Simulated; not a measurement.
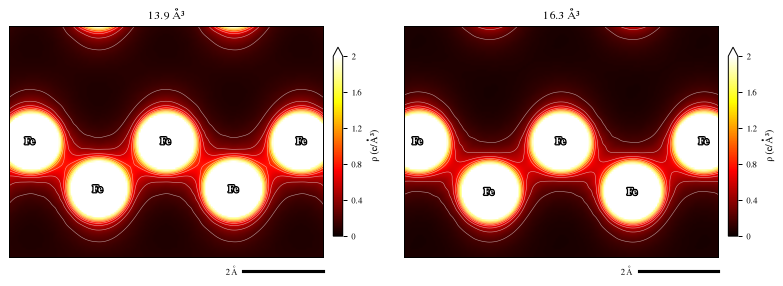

Fe. The valence pseudo-density of cells scaled evenly to different volumes (given per atom above each panel), on the (11̄0) plane of each (indices in the axes of the cell below), at one length scale and on one colour scale.

A generated structure, not necessarily the stable one; the program warned that a starting moment wasn't kept; spin-polarised, but the moments vanished.

These are results of DFT, BLYP, plane waves (420 eV) with PAW, scalar-relativistic, not measurements.

In a PAW calculation such maps are meaningful between the atoms, not at the nuclei.

The largest cell:

```
Fe
1.0
     0.00000    2.53466    2.53466
     2.53466    0.00000    2.53466
     2.53466    2.53466    0.00000
Fe
2
Cartesian
  0.6337 0.6337 0.6337
  4.4357 4.4357 4.4357
```

| volume (Å³/atom) | Fe–Fe contact in the plane (Å) | ρ at its midpoint (e/Å³) | 
| --- | --- | --- |
| 13.87 | 2.081 | 0.783 | 
| 15.08 | 2.139 | ? | 
| 16.28 | 2.195 | 0.636 | 

> Estimate the missing row, and compare with the calculation.

Over the known rows ln ρ falls by 1.82 per Å of Fe–Fe distance (the line through the two), which gives 0.704 e/Å³ at 2.139 Å; the calculation gives 0.703 e/Å³.

Run times: 3 timed runs behind this (inputs of 2 atoms) needed 12 to 55 s of wall time each, on 2 threads of Arm Neoverse V2. The hosts were shared, so the times are rough. The program was a development build.
